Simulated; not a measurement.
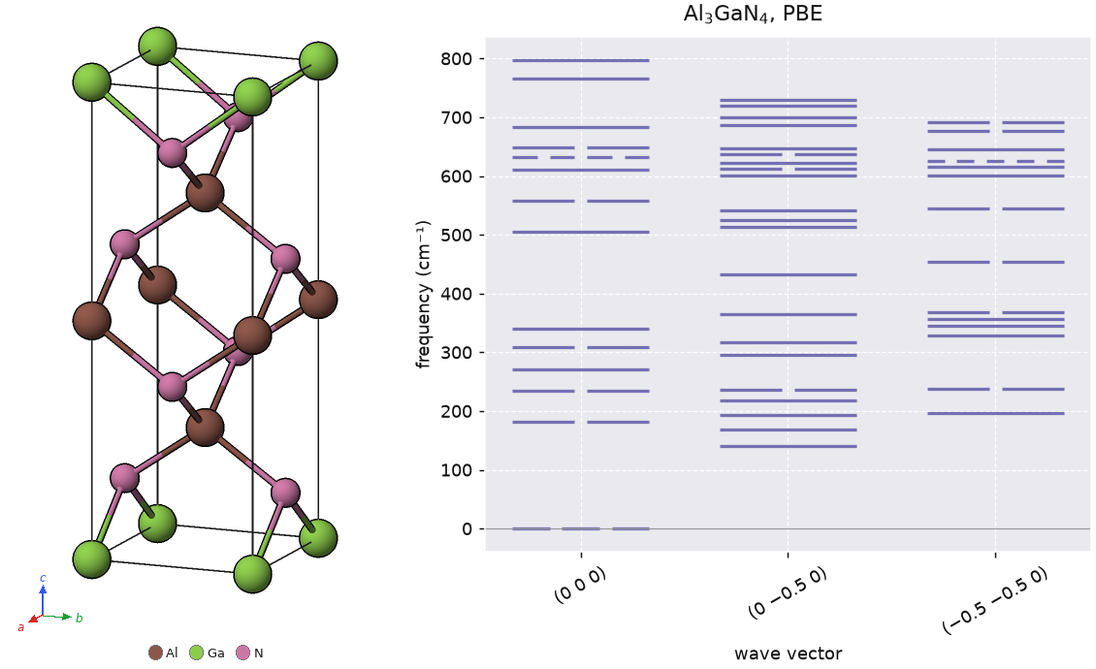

The plot gives the computed phonon frequencies at several wave vectors (in fractions of the reciprocal vectors of the given cell) for Al₃GaN₄, space group P-4m2 (No. 115) (cell built by us, not taken from a database). Imaginary frequencies are drawn as negative. The cell is drawn beside the plot.

Structure:
```xyz
8
Lattice="3.1419 0.0000 0.0000 0.0000 3.1419 0.0000 0.0000 0.0000 8.8608" Properties=species:S:1:pos:R:3 pbc="T T T"
Al    1.5709    1.5709    2.2522
Al    0.0000    0.0000    4.4304
Al    1.5709    1.5709    6.6086
Ga    0.0000    0.0000    0.0000
N     1.5709    0.0000    1.1767
N     0.0000    1.5709    3.3403
N     1.5709    0.0000    5.5205
N     0.0000    1.5709    7.6841
```

Computed with an electronic-structure code: harmonic phonon frequencies at the irreducible points of a q mesh with atoms at rest in the given cell, q in fractions of the reciprocal cell vectors, no long-range term at q = 0, imaginary frequencies are negative, the first points where there are many; plane waves with PAW datasets. Level: PBE, no spin polarisation.

wave cutoff 420 eV; k mesh 8×8×4; occupations fixed; pressure 0 GPa; phonon method linear response; q mesh 2×2×1.

Is the structure dynamically stable by these modes?

No frequency is imaginary, so the structure is stable to these displacements at the wave vectors computed.

Where does the highest mode lie?

The highest mode among the wave vectors computed lies at 797.4 cm⁻¹, at (0 0 0) (at the zone centre itself the field of polar modes is left out).

Keep in mind: response not fully shown to be converged on the k mesh.

Time and hardware: the PBE phonon run behind this took 1.9 min on 4 threads of AMD EPYC 9R45 (Zen 5), with a peak memory of 1.7 GiB. Command: `dft run input.yaml --threads 4 --pin off --max-ram 8192MiB --backend cpu --events-out ev --progress --plain --runs-dir out`. The host was shared, so the time is rough. The program was a development build.
